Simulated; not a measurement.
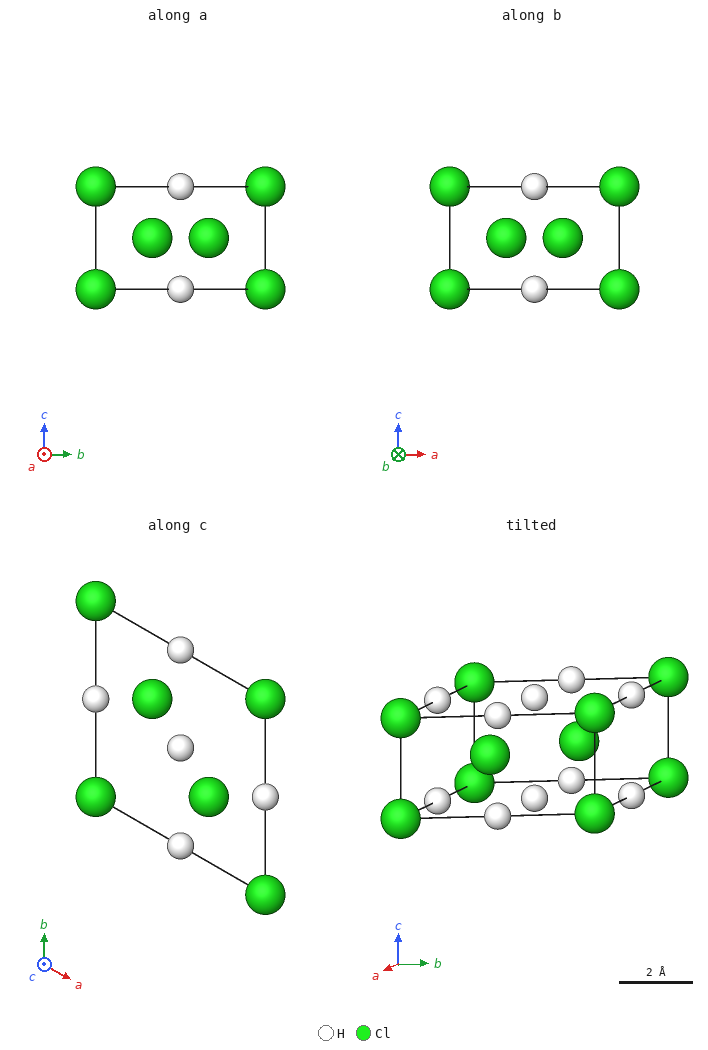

The crystal in a spheres-only representation, seen along the a axis, along the b axis, along the c axis and slightly off an axis. The box is the conventional unit cell; atoms on or close to its faces, edges and corners are drawn wherever they repeat.

Lattice parameters: a = 5.423 Å, b = 5.423 Å, c = 2.843 Å, α = 90.00°, β = 90.00°, γ = 120.00°.

Put the structure into a table of Wyckoff sites.

Answer. Space group P6/mmm (No. 191).
| atom | site | x | y | z |
| --- | --- | --- | --- | --- |
| H | 3f | 0.5000 | 0.0000 | 0.0000 |
| Cl | 1a | 0.0000 | 0.0000 | 0.0000 |
| Cl | 2d | 0.3333 | 0.6667 | 0.5000 |

It goes back to a textbook structure type filled with these elements (whether it is the usual form wasn't checked). It is drawn as it came out of a relaxation with the program, DFT PBE, scalar-relativistic, plane waves, PAW.

Run time: the PBE cell relaxation behind this (6 atoms in its input) took 80 s on one thread of Arm Neoverse N1, with a peak memory of 0.44 GiB. The host was shared, and the program was a development build.
